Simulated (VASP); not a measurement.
Band-structure calculation, with input and output: SrO

System: SrO (2 atoms in the cell).
Method: DFT, r2SCAN, plane waves, PAW (VASP 6.6.1).

The structure was built on a prototype by a generator. The geometry comes from this level: r2SCAN (a point of a series of strains). It belongs to a series of runs on one base structure; here: hydrostatic strain -4.0%.

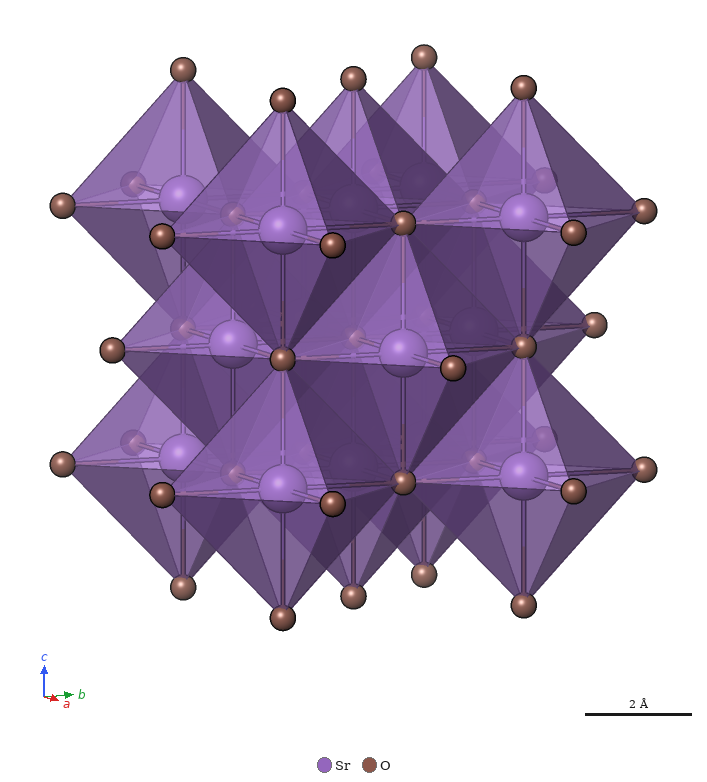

**Figure 1.** The input geometry (polyhedral view of the cell 4 times as large as that of the calculation, set on its symmetry axes, seen slightly off an axis; polyhedra are completed across the faces of the cell). An atom can appear more than once, as a periodic image.

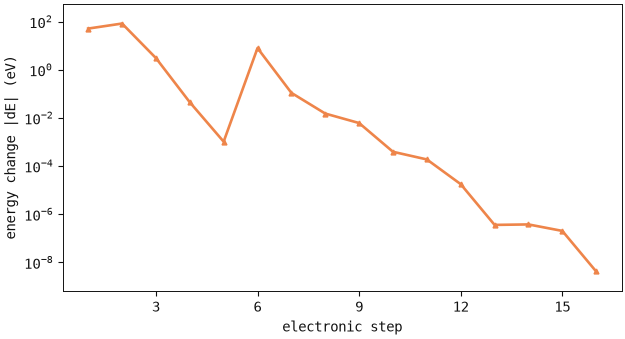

**Figure 2.** Convergence of the self-consistent field: energy change |dE| against the electronic step. It takes 16 electronic steps. The density is held fixed in the first few steps, and dE rises again when its update begins.

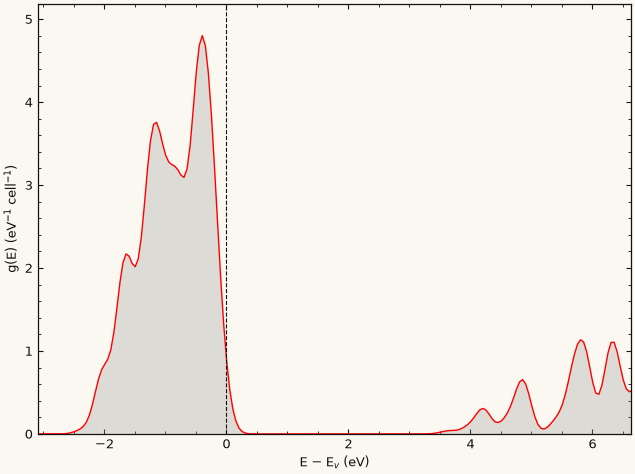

**Figure 3.** Density of states (the curve is built from the levels of the k mesh with Gaussians 0.3 eV wide, which also blur the band edges), with energies from the valence-band top. There is a gap of 3.64 eV on the k-point mesh. Small ripples come from the finite k-point mesh.

These pictures come from the run below.

## INCAR
```
ENCUT = 520.000000
SIGMA = 0.010000
EDIFF = 1.00e-07
ALGO = Normal
METAGGA = R2SCAN
PREC = Accurate
IBRION = -1
ISIF = 2
ISMEAR = 0
NBANDS = 15
NELM = 120
NSW = 0
LASPH = .TRUE.
LCHARG = .TRUE.
LELF = .TRUE.
LWAVE = .FALSE.
LREAL = .FALSE.
```

## KPOINTS
```
KPOINTS created by Atomic Simulation Environment
0
Gamma
8 8 8
0 0 0
```

## KPOINTS_OPT
```
special points
7
Reciprocal
0.0000000000 0.0000000000 0.0000000000 1
0.5000000000 0.0000000000 0.5000000000 1
0.6250000000 0.2500000000 0.6250000000 1
0.3750000000 0.3750000000 0.7500000000 1
0.5000000000 0.5000000000 0.5000000000 1
0.5000000000 0.2500000000 0.7500000000 1
0.0000000000 0.5000000000 0.5000000000 1
```

## POSCAR
```
Sr O
 1.0000000000000000
     0.0000000000000000    2.4766966328000000    2.4766966328000000
     2.4766966328000000    0.0000000000000000    2.4766966328000000
     2.4766966328000000    2.4766966328000000    0.0000000000000000
 Sr  O
   1   1
Cartesian
  0.0000000000000000  0.0000000000000000  0.0000000000000000
  2.4766966328000000  2.4766966328000000  2.4766966328000000
```

Launch command:
```bash
mpirun -np 1 vasp_std
```

## OSZICAR
```
N       E                     dE             d eps       ncg     rms          rms(c)
DAV:   1     0.509984797587E+02    0.50998E+02   -0.87377E+03   870   0.108E+03
DAV:   2    -0.315476106734E+02   -0.82546E+02   -0.75474E+02  1221   0.232E+02
DAV:   3    -0.345884043465E+02   -0.30408E+01   -0.30243E+01  1120   0.402E+01
DAV:   4    -0.346328095527E+02   -0.44405E-01   -0.44401E-01  1011   0.503E+00
DAV:   5    -0.346338338017E+02   -0.10242E-02   -0.10242E-02  1124   0.605E-01    0.205E+01
DAV:   6    -0.267496884557E+02    0.78841E+01   -0.43664E+00  1206   0.180E+01    0.190E+01
DAV:   7    -0.268586098660E+02   -0.10892E+00   -0.22578E-01   884   0.435E+00    0.105E+01
DAV:   8    -0.268736377161E+02   -0.15028E-01   -0.81724E-02   884   0.308E+00    0.114E+00
DAV:   9    -0.268675687151E+02    0.60690E-02   -0.17040E-02  1052   0.130E+00    0.322E-01
DAV:  10    -0.268679568921E+02   -0.38818E-03   -0.13529E-03   975   0.365E-01    0.133E-01
DAV:  11    -0.268681436586E+02   -0.18677E-03   -0.20624E-04   884   0.160E-01    0.987E-02
DAV:  12    -0.268681261239E+02    0.17535E-04   -0.43048E-05  1031   0.653E-02    0.196E-02
DAV:  13    -0.268681264800E+02   -0.35609E-06   -0.33800E-06  1115   0.187E-02    0.175E-02
DAV:  14    -0.268681261071E+02    0.37292E-06   -0.56639E-07  1143   0.760E-03    0.364E-03
DAV:  15    -0.268681259068E+02    0.20032E-06   -0.68051E-08   694   0.309E-03    0.325E-04
DAV:  16    -0.268681259109E+02   -0.41334E-08   -0.18188E-08   449   0.104E-03
   1 F= -.26868126E+02 E0= -.26868126E+02  d E =-.310262E-17
       N       E                     dE             ncg
DAV:   1    -0.190277794079E+03   -0.42368E+04      210
DAV:   2    -0.734433152214E+03   -0.54416E+03      280
DAV:   3    -0.752868471710E+03   -0.18435E+02      304
DAV:   4    -0.753129024780E+03   -0.26055E+00      239
DAV:   5    -0.753133119064E+03   -0.40943E-02      295
DAV:   6    -0.753133213552E+03   -0.94487E-04      232
DAV:   7    -0.753133216074E+03   -0.25227E-05      264
DAV:   8    -0.753133216144E+03   -0.69576E-07      177
```

## Parts of OUTCAR
```
k-points           NKPTS =     29   k-points in BZ     NKDIM =     29   number of bands    NBANDS=     15

   NELECT =      16.0000    total number of electrons

   dimension x,y,z NGX =    28 NGY =   28 NGZ =   28
   dimension x,y,z NGXF=    56 NGYF=   56 NGZF=   56

  energy-cutoff  :      520.00
  volume of cell :       30.38
      direct lattice vectors                 reciprocal lattice vectors
     0.000000000  2.476696633  2.476696633    -0.201881810  0.201881810  0.201881810
     2.476696633  0.000000000  2.476696633     0.201881810 -0.201881810  0.201881810
     2.476696633  2.476696633  0.000000000     0.201881810  0.201881810 -0.201881810

 k-points in reciprocal lattice and weights: KPOINTS created by Atomic Simulation Env
   0.00000000  0.00000000  0.00000000       0.002
   0.12500000  0.00000000  0.00000000       0.016
   0.25000000  0.00000000  0.00000000       0.016
   0.37500000  0.00000000  0.00000000       0.016
   0.50000000  0.00000000  0.00000000       0.008
   0.12500000  0.12500000  0.00000000       0.012
   0.25000000  0.12500000  0.00000000       0.047
   0.37500000  0.12500000  0.00000000       0.047
   0.50000000  0.12500000  0.00000000       0.047
  -0.37500000  0.12500000  0.00000000       0.047
  -0.25000000  0.12500000  0.00000000       0.047
  -0.12500000  0.12500000  0.00000000       0.023
   0.25000000  0.25000000  0.00000000       0.012
   0.37500000  0.25000000  0.00000000       0.047
   0.50000000  0.25000000  0.00000000       0.047
  -0.37500000  0.25000000  0.00000000       0.047
  -0.25000000  0.25000000  0.00000000       0.023
   0.37500000  0.37500000  0.00000000       0.012
   0.50000000  0.37500000  0.00000000       0.047
  -0.37500000  0.37500000  0.00000000       0.023
   0.50000000  0.50000000  0.00000000       0.006
   0.37500000  0.25000000  0.12500000       0.047
   0.50000000  0.25000000  0.12500000       0.094
  -0.37500000  0.25000000  0.12500000       0.047
   0.50000000  0.37500000  0.12500000       0.047
  -0.37500000  0.37500000  0.12500000       0.094
  -0.25000000  0.37500000  0.12500000       0.047
  -0.37500000  0.50000000  0.12500000       0.023
  -0.25000000  0.50000000  0.25000000       0.012

 E-fermi :   1.9716

 k-point     1 :       0.0000    0.0000    0.0000
  band No.  band energies     occupation
      1     -31.2010      2.00000
      2     -14.2590      2.00000
      3     -12.0771      2.00000
      4     -12.0771      2.00000
      5     -12.0771      2.00000
      6       1.9043      2.00000
      7       1.9043      2.00000
      8       1.9043      2.00000
      9       7.4665      0.00000
     10       8.9178      0.00000
     11       8.9178      0.00000
     12       8.9178      0.00000
     13      11.5071      0.00000
     14      11.5071      0.00000
     15      15.7830      0.00000

 k-point     2 :       0.1250    0.0000    0.0000
  band No.  band energies     occupation
      1     -31.1682      2.00000
      2     -14.5866      2.00000
      3     -12.0916      2.00000
      4     -12.0916      2.00000
      5     -11.8242      2.00000
      6       1.4480      2.00000
      7       1.6640      2.00000
      8       1.6640      2.00000
      9       8.1915      0.00000
     10       8.7554      0.00000
     11       9.2720      0.00000
     12       9.2720      0.00000
     13      12.0067      0.00000
     14      12.0067      0.00000
     15      16.9316      0.00000

 k-point     3 :       0.2500    0.0000    0.0000
  band No.  band energies     occupation
      1     -31.0878      2.00000
      2     -15.2042      2.00000
      3     -12.1259      2.00000
      4     -12.1259      2.00000
      5     -11.3889      2.00000
      6       0.5628      2.00000
      7       1.1487      2.00000
      8       1.1487      2.00000
      9       8.7493      0.00000
     10       9.8122      0.00000
     11      10.2396      0.00000
     12      10.2396      0.00000
     13      13.2451      0.00000
     14      13.2451      0.00000
     15      19.3107      0.00000

 k-point     4 :       0.3750    0.0000    0.0000
  band No.  band energies     occupation
      1     -31.0055      2.00000
      2     -15.7059      2.00000
      3     -12.1594      2.00000
      4     -12.1594      2.00000
      5     -11.0704      2.00000
      6      -0.1617      2.00000
      7       0.7001      2.00000
      8       0.7001      2.00000
      9       9.1877      0.00000
     10      11.3629      0.00000
     11      11.4472      0.00000
     12      11.4472      0.00000
     13      14.7442      0.00000
     14      14.7442      0.00000
     15      19.8343      0.00000

 k-point     5 :       0.5000    0.0000    0.0000
  band No.  band energies     occupation
      1     -30.9708      2.00000
      2     -15.8943      2.00000
      3     -12.1730      2.00000
      4     -12.1730      2.00000
      5     -10.9582      2.00000
      6      -0.4331      2.00000
      7       0.5292      2.00000
      8       0.5292      2.00000
      9       9.5209      0.00000
     10      11.9572      0.00000
     11      12.0555      0.00000
     12      12.0555      0.00000
     13      15.7321      0.00000
     14      15.7321      0.00000
     15      19.5113      0.00000

 [... the levels of 23 k-points are left out ...]

 k-point    29 :      -0.2500    0.5000    0.2500
  band No.  band energies     occupation
      1     -30.9038      2.00000
      2     -14.9745      2.00000
      3     -13.0186      2.00000
      4     -13.0186      2.00000
      5     -11.5833      2.00000
      6       0.6118      2.00000
      7       1.6212      2.00000
      8       1.6212      2.00000
      9       8.7708      0.00000
     10       8.7708      0.00000
     11      12.1242      0.00000
     12      14.5753      0.00000
     13      15.0704      0.00000
     14      17.3045      0.00000
     15      18.9031      0.00000

  Total        3.0371739      3.0371739      3.0371739      0.0000000      0.0000000      0.0000000
  in kB      160.1517928    160.1517928    160.1517928      0.0000000      0.0000000      0.0000000
  external PRESSURE =     160.1517928 kB  Pullay stress =       0.0000000 kB

 POSITION                                       TOTAL-FORCE (eV/Angst)
 -----------------------------------------------------------------------------------
      0.00000      0.00000      0.00000        -0.000000     -0.000000      0.000000
      2.47670      2.47670      2.47670         0.000000      0.000000     -0.000000
 -----------------------------------------------------------------------------------
    total drift:                                0.000000      0.000000      0.000000

  FREE ENERGIE OF THE ION-ELECTRON SYSTEM (eV)
  ---------------------------------------------------
  free  energy   TOTEN  =       -26.8681259109 eV

  energy  without entropy=      -26.8681259109  energy(sigma->0) =      -26.86812591
```

## Summary

- outcome: converged
- space group (tolerance 0.01 Å): Fm-3m (225)
- electrons treated: 16
- free energy: −26.8681 eV
- Fermi energy: 1.972 eV
- band gap: 3.64 eV
- pressure: 16.02 GPa
- largest force (length of the vector): under 0.001 eV/Å
- hardware: 1 CPU thread, shared host
- wall time: 53 s
- peak memory: 0.17 GiB

## Remarks

The cell is under a pressure of 16.0 GPa at this level, so it is not at its volume of zero pressure.

Hardware used: one MPI rank of Intel Xeon Platinum 8488C. The machine was shared with other jobs.
